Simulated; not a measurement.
**Single-point calculation, with input and output: Gd$_{5}$N$_{4}$ (part 3 of 3)**

Gd$_{5}$N$_{4}$ (slab, 9 atoms in the cell); DFT, PBE, plane waves, PAW, spin-polarised; cutoff 420 eV, 12×12×1 k-mesh, Gaussian smearing of 0.1 eV, collinear spins.  The settings are looser than a standard set-up, so the numbers are not reference values.

Geometry of the input (Å; fractional positions):
```
3.5245  0.0000  0.0000
-1.7623  3.0523  0.0000
0.0000  0.0000  26.5110
Gd 0.3333  0.6667  0.2877
N  0.6667  0.3333  0.3326
Gd 0.0000  0.0000  0.3941
N  0.3333  0.6667  0.4446
Gd 0.6667  0.3333  0.5000
N  0.0000  0.0000  0.5554
Gd 0.3333  0.6667  0.6059
N  0.6667  0.3333  0.6674
Gd 0.0000  0.0000  0.7123
```

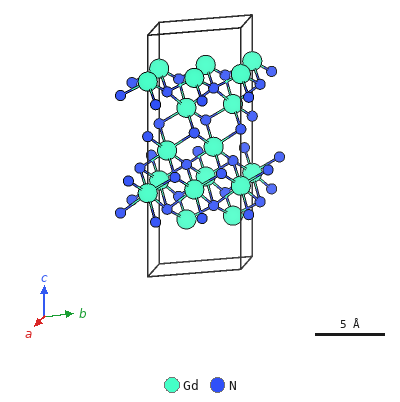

Figure 1. The input geometry (ball-and-stick view of the 1 × 2 repeat of the cell, with the vacuum cut short, seen slightly off an axis; bonded neighbours outside the cell are drawn too).

```
this state was not tested for a lower state beside it, because the mixer in use, unlike msr1, does not test its closes by its own steps (another_mixer; see scf.mixing.algorithm and scf.lower_state_search)
SCF converged after 30 iterations
Magnetization: 36.5507 μB (73.2754 up, 36.7246 down)
Absolute magnetization: 37.2999 μB (∫|ρ↑−ρ↓|, with the PAW one-centre terms)
Spin contamination: 0.1004 ħ² per cell (⟨S²⟩ above its minimum at these occupations)
Per-site moments (μB) at R_I (Å): [(6.898606756574825, 0.9722205810644982), (-0.09483202753160472, 0.9722205810644982), (6.866629256507705, 1.0044796962279687), (-0.0874038800686368, 1.0044796962279687), (6.875152947673539, 1.035285987491868), (-0.08738356772958233, 1.0044797070401008), (6.866625826056184, 1.0044797070401008), (-0.09478742263287097, 0.9722205827198642), (6.898681254029805, 0.9722205827198642)]
Free energy (F): -48208.560199 eV
Harris-Foulkes:  -48208.560191 eV  (|F-HF|=7.77e-6)
Internal energy: -48208.535085 eV  (E = F + TS)
E sigma→0 (E₀):  -48208.547642 eV
Entropy (-TS):   -0.025113 eV (-2.790 meV/atom)
Fermi energy:    6.647728 eV
Dipole field:    D = -0.001437 V/Å  (p = -0.002265 e·Å, saw-weighted, corrected)
Work function:   Φ+ = 3.7484 eV   Φ− = 3.7104 eV
Levels:          The Fermi level and band energies are counted from a zero that moves with the ramp; work functions are not
--- Per-component energies (eV) ---
  E_band       = -676.466326
  E_kinetic    = 2547.703324
  E_local      = -118476.493480  (includes V_loc(G=0)·N_el)
  E_nonlocal   = 1617.024839
  E_hartree    = 57902.886126
  E_xc         = -1416.392076
  E_vxc        = -1582.905197  (∫ρ·V_xc dr)
  E_paw        = -32749.546959  (= ΣΔE_a)
  E_vpaw       = -587.874417  (= ΣTr[D̂ρ^β])
  E_aug_tail   = 0.000370  (compensation charges beyond the density's cutoff)
  E_efield     = 0.000002  (sawtooth field / dipole correction)
  E_vefield    = 0.000003  (∫n·V_field dr)
  E_ewald      = 42366.282769
  E_smearing   = -0.025113  (= −TS)
  E_closure    = 0.000000  (closes the sum)
  Σ components = -48208.560199   (vs F -48208.560199, Δ=0.00e0)
--- Forces (eV/Å), atoms counted from 1 ---
  atom   1  Gd     0.00000000    -0.00000000    -0.00047015
  atom   2  N     -0.00000000     0.00000000    -0.00053335
  atom   3  Gd     0.00000000    -0.00000000     0.00224102
  atom   4  N     -0.00000000     0.00000000    -0.00118391
  atom   5  Gd    -0.00000000     0.00000000    -0.00012496
  atom   6  N      0.00000000    -0.00000000     0.00094135
  atom   7  Gd     0.00000000     0.00000000    -0.00221271
  atom   8  N     -0.00000000    -0.00000000     0.00089342
  atom   9  Gd     0.00000000     0.00000000     0.00108950
  max |Σ_I F_I| component: 6.40e-4 eV/Å
--- Band table (eV; the first three rows and the last of 38) ---
  k-point 0 ↑: bands = ["-38.5900", "-38.5900", "-38.0191", "-38.0112", "-37.8140", "-16.4462", "-16.4112", "-15.9279", "-15.7334", "-15.7334", "-15.7330", "-15.7330", "-15.5708", "-15.1542", "-15.1542", "-15.1465", "-15.1465", "-15.0891", "-14.9433", "-14.9433", "-7.3225", "-7.1160", "-6.5547", "-5.9701", "1.1929", "1.4202", "1.7605", "1.7605", "1.7606", "1.7606", "1.8241", "1.9119", "1.9312", "2.0109", "2.0109", "2.0109", "2.0109", "2.0634", "2.0729", "2.1047", "2.1054", "2.1571", "2.2139", "2.2139", "2.2510", "2.2510", "2.3688", "2.3729", "2.4668", "2.4668", "2.4835", "2.4835", "2.5485", "2.5485", "2.5592", "2.5613", "2.5621", "2.6834", "2.6834", "2.7469", "2.7830", "3.1653", "3.1653", "3.2908", "3.4787", "3.4787", "4.1784", "4.1784", "4.4023", "5.0595", "5.0595", "5.4097", "5.6102", "7.9795", "8.1117", "8.1117", "8.3770", "8.4223", "8.5507", "8.5507", "8.7382", "9.3695", "9.3695", "9.4258", "9.7767", "9.9834", "10.1230", "10.1825", "10.1825"]
  k-point 1 ↑: bands = ["-38.5858", "-38.5858", "-38.0147", "-38.0072", "-37.8104", "-16.4282", "-16.3979", "-15.9207", "-15.7969", "-15.7893", "-15.7460", "-15.7456", "-15.5693", "-15.2168", "-15.2084", "-15.1687", "-15.1579", "-15.0746", "-14.9933", "-14.9519", "-7.2398", "-7.0678", "-6.5454", "-6.0134", "1.3168", "1.4701", "1.7328", "1.7473", "1.7689", "1.7690", "1.8467", "1.9185", "1.9378", "1.9950", "1.9952", "2.0100", "2.0100", "2.0911", "2.0918", "2.1069", "2.1227", "2.1612", "2.2063", "2.2215", "2.2591", "2.2695", "2.3744", "2.3787", "2.4653", "2.4700", "2.4792", "2.4792", "2.5267", "2.5423", "2.5431", "2.5651", "2.5776", "2.6758", "2.6824", "2.7293", "2.7521", "3.1255", "3.2412", "3.2477", "3.5203", "3.6010", "3.9152", "4.1888", "4.5780", "4.7225", "5.0116", "5.6116", "5.6761", "7.6780", "7.9626", "8.0829", "8.2339", "8.4151", "8.5795", "8.6669", "8.9228", "9.1350", "9.4278", "9.5230", "9.7677", "10.0141", "10.1477", "10.2872", "10.4303"]
  k-point 2 ↑: bands = ["-38.5743", "-38.5743", "-38.0024", "-37.9963", "-37.8006", "-16.3837", "-16.3657", "-15.9652", "-15.9535", "-15.8737", "-15.7802", "-15.7799", "-15.5908", "-15.3602", "-15.3499", "-15.2078", "-15.1889", "-15.1135", "-15.0704", "-14.9758", "-7.0391", "-6.9532", "-6.5201", "-6.1258", "1.5425", "1.5863", "1.7289", "1.7358", "1.7921", "1.7923", "1.9044", "1.9361", "1.9583", "1.9828", "1.9853", "2.0069", "2.0069", "2.0605", "2.0611", "2.1526", "2.1684", "2.2437", "2.2439", "2.2521", "2.2801", "2.3023", "2.3897", "2.3945", "2.4617", "2.4690", "2.4777", "2.4957", "2.5033", "2.5070", "2.5367", "2.5830", "2.5954", "2.6634", "2.6789", "2.6947", "2.7404", "2.9690", "3.1718", "3.3974", "3.5376", "3.6064", "3.8170", "4.1978", "4.3869", "4.5616", "4.9032", "5.8043", "5.8520", "7.0018", "7.4441", "7.8541", "8.2503", "8.5925", "8.7502", "8.8004", "8.9989", "9.5552", "9.6213", "9.7626", "9.8586", "10.1870", "10.3656", "10.4676", "10.5770"]
  k-point 18 ↓: bands = ["-35.3544", "-35.3539", "-34.8642", "-34.8638", "-34.6851", "-14.2804", "-14.2756", "-13.9846", "-13.9844", "-13.9419", "-13.9419", "-13.6495", "-13.6492", "-13.6247", "-13.4904", "-13.3681", "-13.3680", "-13.0387", "-13.0385", "-12.9130", "-6.5579", "-6.5559", "-6.1725", "-6.1724", "2.6700", "2.6701", "2.8427", "3.2602", "3.2603", "3.4161", "3.6352", "3.7927", "3.7927", "4.1238", "4.1238", "4.2302", "7.0885", "7.0889", "7.1017", "7.1018", "7.1838", "7.1842", "7.1870", "7.1870", "7.1953", "7.1974", "7.2392", "7.2411", "7.3178", "7.3180", "7.4776", "7.4779", "7.4863", "7.5306", "7.5878", "7.5879", "7.6395", "7.6397", "7.6599", "7.6849", "7.7171", "7.7176", "7.7759", "7.7765", "7.8061", "7.8591", "7.8591", "7.9068", "7.9617", "7.9962", "7.9964", "8.2204", "8.2207", "8.5341", "8.5524", "9.4650", "9.4651", "10.0842", "10.2733", "10.2734", "10.7965", "11.0595", "11.0597", "11.5637", "11.5638", "13.1636", "13.3020", "13.3021", "13.6784"]
```

## Results in brief

```csv
quantity,value
outcome,converged
electrons treated,110
free energy,−48208.5602 eV
Fermi energy,6.648 eV
gap on the k-point mesh,none (metallic)
net moment of the cell,36.55 μB
integrated absolute moment,37.30 μB
largest force (length of the vector),0.002 eV/Å
wall time,2.2 min (CPU time 8.3 min)
peak memory,1.2 GiB
```

## Notes

Settings noted for this run: scf.convergence.dr2_threshold set to 0.0001; scf.mixing.preconditioner set to resta. These settings are looser than, or depart from, a standard set-up, so the numbers are not reference values for this system. Notes on the run: the SCF threshold is loose for the printed forces; no lower state was ruled out.

Hardware used: 4 threads of Arm Neoverse V1. The host was shared, and the program was a development build.
